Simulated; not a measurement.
NaHoSe2

```yaml
crystal:
  lattice:
    - [4.14078, 0.00000, 0.00000]
    - [-2.07039, 3.58602, 0.00000]
    - [0.00000, 0.00000, 22.54893]
  atoms:
    - { symbol: Na, position: [0.33333, 0.66667, 0.16667] }
    - { symbol: Na, position: [0.00000, 0.00000, 0.50000] }
    - { symbol: Na, position: [0.66667, 0.33333, 0.83333] }
    - { symbol: Ho, position: [0.00000, 0.00000, 0.00000] }
    - { symbol: Ho, position: [0.66667, 0.33333, 0.33333] }
    - { symbol: Ho, position: [0.33333, 0.66667, 0.66667] }
    - { symbol: Se, position: [0.00000, 0.00000, 0.26670] }
    - { symbol: Se, position: [0.66667, 0.33333, 0.60003] }
    - { symbol: Se, position: [0.33333, 0.66667, 0.93337] }
    - { symbol: Se, position: [0.66667, 0.33333, 0.06663] }
    - { symbol: Se, position: [0.33333, 0.66667, 0.39997] }
    - { symbol: Se, position: [0.00000, 0.00000, 0.73330] }
```

Space group R-3m; a generated structure, not necessarily the stable one; built by placing these elements on a known structure type; the SCF solution may not be the lowest one; no Hubbard U on the f states and no spin–orbit coupling; spin-polarised.

These are results of Kohn-Sham DFT of a periodic cell, PBE, built-in PAW, not measurements.

Core electrons are frozen (PAW), and the valence fields are smoothed inside the atomic spheres.

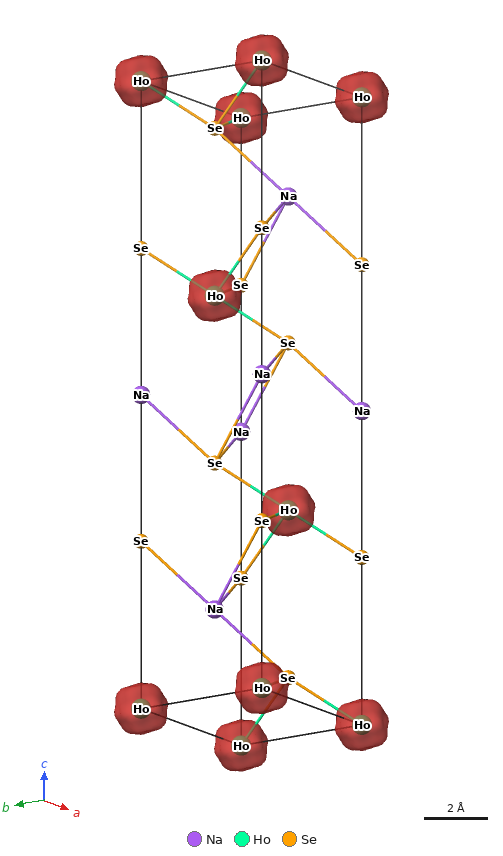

Figure 1. Isosurface of the magnetisation density (up minus down) at +0.15 e/Å³ (red), seen at an oblique angle. Sticks mark near contacts.

Question: Which atoms carry the moments, and with what signs?

Answer: The spin density sits on Ho: +3.8 μB (×3) in one cell of 12 atoms, with smaller moments on Se (up to +0.05 μB): parallel moments, as they must be, since the calculation's own cell holds one magnetic site. The cell of the calculation (4 atoms) carries 4.0 μB of net spin moment.

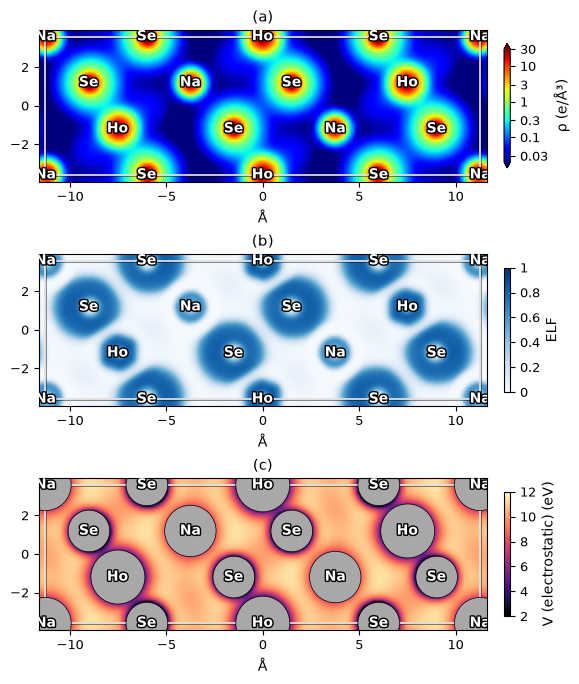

Figure 2. (a) valence electron density; (b) electron localisation function; (c) electrostatic potential energy of an electron on the (110) plane of the conventional cell. Grey discs cover the atomic cores in the potential map.

Question: Describe what can be read from this map.

Answer:
- Atoms in the plane: Na, Ho and Se.
- Ho–Se (2.82 Å): the density is about 0.3 e/Å³ at the midpoint; the ELF is about 0.35 at the midpoint.
- Na–Se (3.29 Å): the density is about 0.08 e/Å³ at the midpoint, with its minimum of 0.04 e/Å³ about 1.2 Å from Na; the ELF is about 0.50 at the midpoint; a largely ionic contact.
- Between the atoms the lowest density in this plane is 0.009 e/Å³.
- The features right at Na and Ho lie inside the PAW spheres, where the map follows smoothed inner orbitals and isn't to be read closely.
- Outside the cores the potential energy rises away from the atoms and is highest about 2.3 Å from the nearest atoms; its zero is arbitrary.

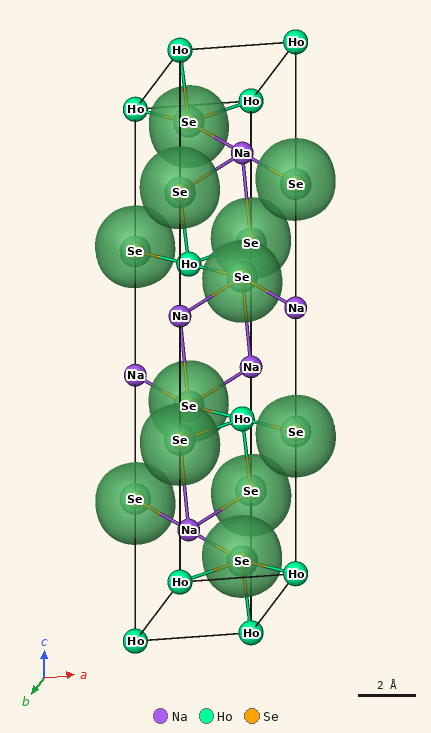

Figure 3. Isosurface of the ELF at 0.65 (green), seen at an oblique angle. Core shells and regions of very low density are left out. Sticks mark near contacts.

Question: Describe the localisation domains.

Answer: At this value the surface marks out six regions wrapped around Se (the valence shell of each), counted in one cell of 12 atoms. Regions shared between cells count once.

The PBE single point behind this (4 atoms in its input) took 3.2 min of wall time on 2 threads of Arm Neoverse V1, with a peak memory of 1.9 GiB. The command was `dft run input.yaml --threads 2 --pin off --max-ram 5120MiB --backend cpu --events-out ev --progress --plain --runs-dir out`. The host was shared with other jobs. The program was a development build.
